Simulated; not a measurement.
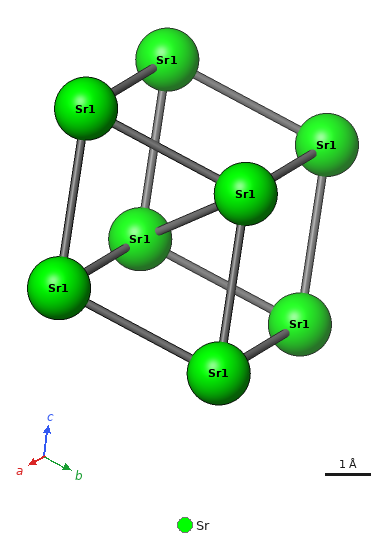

Fig. 1: The input geometry (ball-and-stick view of the cell of the calculation, seen slightly off an axis; atoms are numbered from 1 in the order of the input). Near neighbours in the crystal (not all of them lie inside the picture): Sr has 8 Sr at 4.12 Å.

**Geometry relaxation of Sr**

System: Sr (Im-3m, 1 atom in the cell).
Method: DFT, PBE, all-electron LAPW, Dirac equation with spin-orbit coupling.

It belongs to a series of runs on one base structure; here: bcc relaxed, LAPW. Figures and captions count atoms from 1; the log counts them from 0 in places.

Input file:
```yaml
crystal:
  lattice:
    - [-2.3788912541, 2.3788912541, 2.3788912541]
    - [2.3788912541, -2.3788912541, 2.3788912541]
    - [2.3788912541, 2.3788912541, -2.3788912541]
  atoms:
    - { symbol: Sr, position: [0.0, 0.0, 0.0] }
kpoints:
  mp_grid: { grid: [12, 12, 12] }
scf:
  occupations: { method: fermi_dirac, width: 0.05 }
hamiltonian:
  xc: pbe
  pseudopotentials: { kind: all_electron, lapw: { basis_error: 0.0005 } }
output:
  forces: true
  stress: true
  eigenvalues: true
  populations: true
relax:
  f_tol: 0.005
  max_steps: 25
  cell: {}
magnetization:
  noncollinear: true
  spin_orbit: true
```

Run on 2 threads of Arm Neoverse V2, 24 GiB of memory available, shared host.

Launched with:
```bash
dft run input.yaml --threads 2 --pin off --max-ram 5120MiB --backend cpu --events-out ev --progress --plain --runs-dir out
```

What the program printed:
```
The last accepted step is kept in [file] (removed where the run ends without a failure and the disk answers)
Sr: projections on atomic orbitals take those of the free atom 1s2 2s2 2p6 3s2 3p6 3d10 4s2 4p6 5s2, of charge +0.00 (hamiltonian.pseudopotentials.projection_atoms)
LAPW: plane waves up to 4.929 Å⁻¹, error target 5.0e-4 eV per atom; Dirac's equation on spinors; Sr in spheres of 1.998 Å, 20 of its electrons in bands (how accurate: hamiltonian.pseudopotentials.lapw.basis_error, Limitations)
Engine: dft, aarch64-unknown-linux-gnu
Pseudopotentials: kind: all_electron
Pseudopotential: Sr, LAPW, valence charge 20, lapw/all_electron/dirac/gaussian/Sr, Dirac's equation, gaussian nucleus
Functional definition: PBE
  parameter kappa = 0.804
  parameter beta = 0.06672455060314922
  exchange = pbe_x(kappa = kappa, mu = beta*pi^2/3)
  correlation = pbe_c(beta = beta)
non-collinear run that drives no moment, with spin-orbit: no starting moment large enough to seed its density (crystal.atoms[].spin), no starting occupations that ask for one, no magnetisation constraint and no magnetic field, so the semilocal B_xc is pinned to zero
Crystal: 1 atoms, lattice volume = 53.850 Å³
Basis set: ecut = 92.56808321520248 eV, 87 PW (Γ), exchange–correlation at level 2
Bands: 28, of which v1, the nominal top of the filled ones, is band 20 counted from 1 (19 counted from 0)
Symmetry: 48 space group operations + 48 with time reversal
Magnetic group: BNS 229.141 (UNI 1643), of the structure as read, at distance tolerance 3.8e-5 Å
k-points: 72 of 1728
Non-local potential: Sr, projectors of the file, none
Initial density: superposition of atomic densities (chi_scale 0.1, normalization cell)
Initial wavefunctions: plane waves of lowest kinetic energy (no species holds an atomic orbital)
Functional: x = pbe(κ = 0.804, μ = 0.2195149727645171), c = pbe(β = 0.06672455060314922)
iter 1 solved again at ethr=4.26e-5 eV; its pass at ethr=1.00e-1 eV (dr2=8.52e-3 eV) is discarded
SCF iter   1: F=—  HF=-86527.418962 eV  |F-HF|=—  |Δ(HF+E_count)|=         —  Δρ=3.04e-3  dr2=8.53e-3  dr2_m=0.00e0 (ungated)  ethr=4.26e-5  |M|=0.00e0 ∫|m|=0.00e0 μB  β_m=0.30  ⟨swp⟩=3.6  Hψ=13110  notcnv=0
preconditioner: auto → Kerker (q_TF=auto, 2.313 Å⁻¹)  [metal: Δε(μ)=0.007 eV  Ē_g=3.548 eV  σ=0.050 eV  W_gap=0.03  n_scr=12 (ndim 8)  ℏωp=7.2 eV  f_vac=0.000  D(μ)=1.24/eV (n_scr^D=12)]
spin=Noncollinear: Kerker preconditioning applied to the charge; magnetization (m_x, m_y, m_z) channels mix plain (no charge-response kernel on spin).
SCF iter   2: F=—  HF=-86527.422371 eV  |F-HF|=—  |Δ(HF+E_count)|=   3.41e-3  Δρ=2.63e-3  dr2=6.61e-3  dr2_m=0.00e0 (ungated)  ethr=4.26e-5  |M|=0.00e0 ∫|m|=0.00e0 μB  β_m=0.60  ⟨swp⟩=2.0  Hψ=6128  notcnv=0
SCF iter   3: F=—  HF=-86527.427582 eV  |F-HF|=—  |Δ(HF+E_count)|=   5.21e-3  Δρ=9.23e-4  dr2=1.03e-3  dr2_m=0.00e0 (ungated)  ethr=3.30e-5  |M|=0.00e0 ∫|m|=0.00e0 μB  β_m=0.82  ⟨swp⟩=2.0  Hψ=6130  notcnv=0
iter 4 solved again at ethr=2.94e-7 eV; its pass at ethr=5.16e-6 eV (dr2=5.89e-5 eV) is discarded
SCF iter   4: F=—  HF=-86527.427817 eV  |F-HF|=—  |Δ(HF+E_count)|=   2.35e-4  Δρ=2.12e-4  dr2=5.89e-5  dr2_m=0.00e0 (ungated)  ethr=2.94e-7  |M|=0.00e0 ∫|m|=0.00e0 μB  β_m=0.81  ⟨swp⟩=2.0  Hψ=10098  notcnv=0
SCF iter   5: F=—  HF=-86527.427812 eV  |F-HF|=—  |Δ(HF+E_count)|=   5.47e-6  Δρ=1.01e-4  dr2=9.17e-6  dr2_m=0.00e0 (ungated)  ethr=2.94e-7  |M|=0.00e0 ∫|m|=0.00e0 μB  β_m=0.87  ⟨swp⟩=2.0  Hψ=6124  notcnv=0
SCF iter   6: F=—  HF=-86527.427812 eV  |F-HF|=—  |Δ(HF+E_count)|=   1.38e-7  Δρ=5.30e-5  dr2=2.35e-6  dr2_m=0.00e0 (ungated)  ethr=4.58e-8  |M|=0.00e0 ∫|m|=0.00e0 μB  β_m=0.91  ⟨swp⟩=2.0  Hψ=6124  notcnv=0
SCF iter   7: F=—  HF=-86527.427812 eV  |F-HF|=—  |Δ(HF+E_count)|=   1.60e-7  Δρ=1.21e-5  dr2=1.13e-7  dr2_m=0.00e0 (ungated)  ethr=1.17e-8  |M|=0.00e0 ∫|m|=0.00e0 μB  β_m=0.84  ⟨swp⟩=2.0  Hψ=6124  notcnv=0
SCF iter   8: F=-86527.427812 eV  HF=-86527.427812 eV  |F-HF|=1.17e-8  |Δ(HF+E_count)|=   1.03e-8  Δρ=4.22e-6  dr2=7.93e-9  dr2_m=0.00e0 (ungated)  ethr=5.65e-10  |M|=0.00e0 ∫|m|=0.00e0 μB  ⟨swp⟩=3.0  Hψ=6344  notcnv=0
SCF 1 converged in 8 iterations: F = -86527.427812 eV  dr2 = 7.93e-9
relax step   1: F+E_penalty+E_count = -86527.42781187 eV  Δ(F+E_penalty+E_count) = +0.000e0 eV  max|allowed force component| = 0.000e0 eV/Å  Δτ_max = 0.0000 Å  P = +0.005 GPa  Ω = 53.850 Å³  (8 SCF iters, accepted)
Initial density: handed on by an earlier stage of this run
Initial wavefunctions: those handed on with the density
iter 1 solved again at ethr=3.82e-11 eV; its pass at ethr=1.00e-1 eV (dr2=7.64e-9 eV) is discarded
SCF iter   1: F=—  HF=-86527.427812 eV  |F-HF|=—  |Δ(HF+E_count)|=         —  Δρ=3.93e-6  dr2=7.86e-9  dr2_m=0.00e0 (ungated)  ethr=3.82e-11  |M|=0.00e0 ∫|m|=0.00e0 μB  β_m=0.30  ⟨swp⟩=5.9  Hψ=11013  notcnv=0  reapply=3
preconditioner: auto → Kerker (q_TF=auto, 2.313 Å⁻¹)  [metal: Δε(μ)=0.007 eV  Ē_g=3.549 eV  σ=0.050 eV  W_gap=0.04  n_scr=12 (ndim 8)  ℏωp=7.2 eV  f_vac=0.000  D(μ)=1.26/eV (n_scr^D=12)]
spin=Noncollinear: Kerker preconditioning applied to the charge; magnetization (m_x, m_y, m_z) channels mix plain (no charge-response kernel on spin).
SCF iter   2: F=-86527.427812 eV  HF=-86527.427812 eV  |F-HF|=7.87e-9  |Δ(HF+E_count)|=   4.51e-9  Δρ=3.22e-6  dr2=5.45e-9  dr2_m=0.00e0 (ungated)  ethr=3.82e-11  |M|=0.00e0 ∫|m|=0.00e0 μB  ⟨swp⟩=2.0  Hψ=6124  notcnv=0
SCF 2 converged in 2 iterations: F = -86527.427812 eV  dr2 = 5.45e-9
relax step   2: F+E_penalty+E_count = -86527.42781187 eV  Δ(F+E_penalty+E_count) = -6.839e-10 eV  max|allowed force component| = 0.000e0 eV/Å  Δτ_max = 0.0000 Å  P = +0.005 GPa  Ω = 53.850 Å³  stress off target by 4.73e-3 GPa  SCF on the basis re-selected at this cell (its energy is not comparable with the rows above)  (2 SCF iters)
```

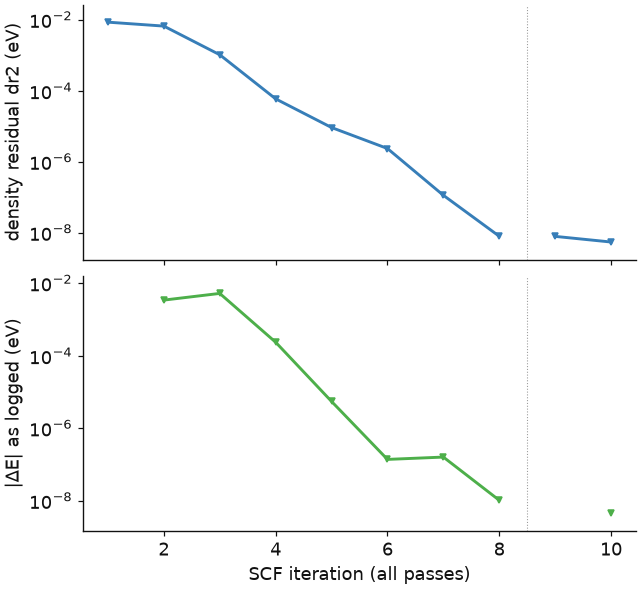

Fig. 2: Convergence of the self-consistent field: density residual dr2 and size of the energy change against the SCF iteration. The dotted lines part the SCF passes of the relaxation: geometry steps, rejected trials and re-solves on a re-selected basis. The passes take 8 and 2 iterations.

```
basis re-selected at this cell: Δ(F+E_penalty+E_count) = -6.839e-10 eV, ΔP = +0.000 GPa vs the last step (what re-selecting the basis moved, after the strain that the cell walked since its last selection, with what the two solves' SCF thresholds leave and, on support functions, any second-order correction that the steps lacked; it is no measure of the basis error at this ecutwfc). This SCF's stress stands 4.73e-3 GPa from its target on what of the cell is left free (relax.cell.stress_tol is 5.00e-2 GPa) and its largest allowed force component is 0.00e0 eV/Å (relax.f_tol is 5.00e-3 eV/Å): within both
SCF converged after 2 iterations
Magnetization: |M| = 0.0000 μB,  M = (+0.0000, +0.0000, +0.0000) μB
Absolute magnetization: 0.0000 μB (∫|m|)
  site 0: m = (+0.0000, +0.0000, +0.0000) μB, |m| = 0.0000 μB  (R = 2.00 Å)
Free energy (F): -86527.427812 eV
Harris-Foulkes:  -86527.427812 eV  (|F-HF|=7.87e-9)
Internal energy: -86527.417324 eV  (E = F + TS)
E sigma→0 (E₀):  -86527.422568 eV
Entropy (-TS):   -0.010488 eV (-10.488 meV/atom)
Fermi energy:    6.140117 eV
--- Per-component energies (eV) ---
  E_band       = -1299.141694
  E_kinetic    = 89128.336351
  E_xc         = -2862.419464
  E_electrostatic = -172793.334211  (all electrons and nuclei)
  E_smearing   = -0.010488  (= −TS)
  E_closure    = 0.000000  (closes the sum)
  E_atoms      = -86525.815146  (free atoms, spherical and without spin; not in F)
  Σ components = -86527.427812   (vs F -86527.427812, Δ=0.00e0)
  Basis errors (estimates in eV, not in F): energy 1.5e-4 per atom: plane waves 1.5e-4 (8.1e-5 summed), levels above the bands 1.2e-33, relativity 5.4e-8, radial functions 4.4e-6, core shells 9.4e-9; eigenvalues (radial functions only) 3.0e-7; not estimated: angular momenta, meshes, grids; target (lapw.basis_error) 5.0e-4; muffin-tin radii Sr 1.998 Å
--- Forces (eV/Å), atoms counted from 1 ---
  atom   1  Sr     0.00000000     0.00000000     0.00000000
  max |Σ_I F_I| component: 3.51e-25 eV/Å
--- Stress (GPa, compression-positive) ---
        0.004729       0.000000       0.000000
        0.000000       0.004729      -0.000000
        0.000000      -0.000000       0.004729
  P = ⅓ Tr σ = 0.0047 GPa (0.047 kbar)
--- Band table (eV; the first three rows and the last of 72) ---
  k-point 0: bands = ["-118.4750", "-118.4750", "-118.4750", "-118.4750", "-116.6457", "-116.6457", "-116.6448", "-116.6448", "-116.6448", "-116.6448", "-30.4013", "-30.4013", "-13.0848", "-13.0848", "-11.9195", "-11.9195", "-11.9195", "-11.9195", "2.4609", "2.4609", "8.5314", "8.5314", "8.5314", "8.5314", "8.5667", "8.5667", "9.8900", "9.8900"]
  k-point 1: bands = ["-118.4750", "-118.4750", "-118.4750", "-118.4750", "-116.6457", "-116.6457", "-116.6448", "-116.6448", "-116.6448", "-116.6448", "-30.4002", "-30.4002", "-13.0905", "-13.0905", "-11.9312", "-11.9312", "-11.9219", "-11.9219", "2.5816", "2.5816", "8.4311", "8.4311", "8.4661", "8.4661", "8.6612", "8.6612", "9.7279", "9.7279"]
  k-point 2: bands = ["-118.4750", "-118.4750", "-118.4750", "-118.4750", "-116.6457", "-116.6457", "-116.6448", "-116.6448", "-116.6448", "-116.6448", "-30.3971", "-30.3971", "-13.1064", "-13.1064", "-11.9624", "-11.9624", "-11.9281", "-11.9281", "2.9316", "2.9316", "8.1319", "8.1319", "8.1677", "8.1677", "9.0046", "9.0046", "9.5722", "9.5722"]
  k-point 71: bands = ["-118.4750", "-118.4750", "-118.4750", "-118.4750", "-116.6457", "-116.6457", "-116.6448", "-116.6448", "-116.6448", "-116.6448", "-30.3715", "-30.3715", "-13.2196", "-13.2196", "-12.0816", "-12.0816", "-12.0816", "-12.0816", "5.9739", "5.9739", "5.9739", "5.9739", "9.6601", "9.6601", "9.8764", "9.8764", "9.8764", "9.8764"]
--- Relaxed structure (1 steps of the walk, 1 accepted, 1 SCFs on fresh bases) ---
  F+E_penalty+E_count = -86527.42781187 eV   max|allowed force component| = 0.000e0 eV/Å   (the final SCF, on the basis selected at the relaxed cell)
  cell:  # Å, volume = 53.8498 Å³
    - [-2.3788912541, 2.3788912541, 2.3788912541]
    - [2.3788912541, -2.3788912541, 2.3788912541]
    - [2.3788912541, 2.3788912541, -2.3788912541]
  atoms:
    - { symbol: Sr, position: [0.0, 0.0, 0.0] }
--- Löwdin populations: 1 site ---
  site symbol       q [e]
     0     Sr     37.5231
  spilling = 0.012551 (of n_electrons = 38.000000)
```

File populations.tsv:
```
# site	symbol	l	j	q
# orbitals = lowdin
# n_electrons = 38.000000
# spilling = 0.012551
# projection_atom_Sr: 1s2 2s2 2p6 3s2 3p6 3d10 4s2 4p6 5s2
0	Sr	0_1S	0.5	2.000000
0	Sr	0_2S	0.5	1.999991
0	Sr	0_3S	0.5	1.999828
0	Sr	0_4S	0.5	1.996116
0	Sr	0_5S	0.5	1.532176
0	Sr	1_2P	0.5	1.999329
0	Sr	1_2P	1.5	3.999941
0	Sr	1_3P	0.5	1.999305
0	Sr	1_3P	1.5	3.999718
0	Sr	1_4P	0.5	1.998895
0	Sr	1_4P	1.5	3.997911
0	Sr	2_3D	1.5	3.999908
0	Sr	2_3D	2.5	5.999949
```

Trajectory as extended XYZ (Å, eV, eV/Å), 2 frames, from step=1 to step=2:
```
1
Lattice="-2.3789 2.3789 2.3789 2.3789 -2.3789 2.3789 2.3789 2.3789 -2.3789" Properties=species:S:1:pos:R:3:forces:R:3 step=1 energy=-86527.42781 pressure_GPa=0.00
Sr    0.0000    0.0000    0.0000    0.0000   0.0000   0.0000
1
Lattice="-2.3789 2.3789 2.3789 2.3789 -2.3789 2.3789 2.3789 2.3789 -2.3789" Properties=species:S:1:pos:R:3:forces:R:3 step=2 energy=-86527.42781 pressure_GPa=0.00
Sr    0.0000    0.0000    0.0000    0.0000   0.0000   0.0000
```

Summary:

```csv
quantity,value
outcome,converged
space group (tolerance 0.01 Å),Im-3m (229)
electrons in bands,20
free energy,−86527.4278 eV
Fermi energy,6.140 eV
net moment of the cell,0.00 μB
integrated absolute moment,0.00 μB
pressure,0.00 GPa
final volume,53.85 Å³
largest force (length of the vector) at the end,under 0.001 eV/Å
final cell,"a = 4.120 Å, b = 4.120 Å, c = 4.120 Å, α = 109.47°, β = 109.47°, γ = 109.47°"
wall time,25 s (CPU time 48 s)
peak memory,0.36 GiB
```
